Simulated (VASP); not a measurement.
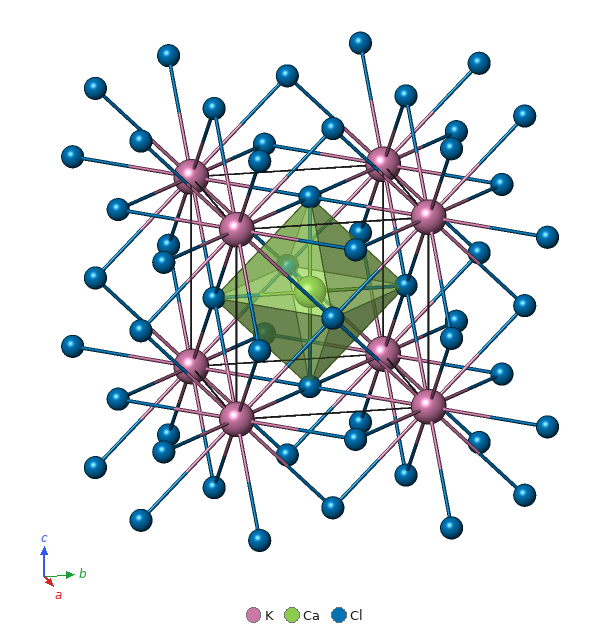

The crystal in a polyhedral representation, seen slightly off an axis. The edges of the conventional unit cell are marked. A few atoms beyond the faces are included.

KCaCl₃, space group Pm-3m (No. 221), a = 5.35 Å, b = 5.35 Å, c = 5.35 Å, α = 90.00°, β = 90.00°, γ = 90.00°.

Results below were computed with VASP 6.6.1, DFT, r2SCAN, plane waves, PAW; the settings were E_cut = 520 eV, k-grid 6×6×6, Gaussian smearing of 0.01 eV.

### What is the band gap, if any?

An insulator at this level, with a gap of 5.52 eV, indirect; the smallest direct gap is 5.81 eV.

### How far is the cell from zero pressure?

The computed pressure is 0.1 GPa, close to zero.

The model was built from a structure type filled with these elements by a generator (whether the compound takes this form wasn't checked). Earlier steps of the study, as a rule a relaxation of our own, may have changed the cell and positions, so they can lie some per cent off the listed ones. It went into a calculation with VASP.

Cost: the r2SCAN single point behind this (5 atoms in its input) took 3.4 min of wall time on one MPI rank of Intel Xeon Platinum 8488C. Command: `mpirun -np 1 vasp_std`. The host was shared, so the time is rough.
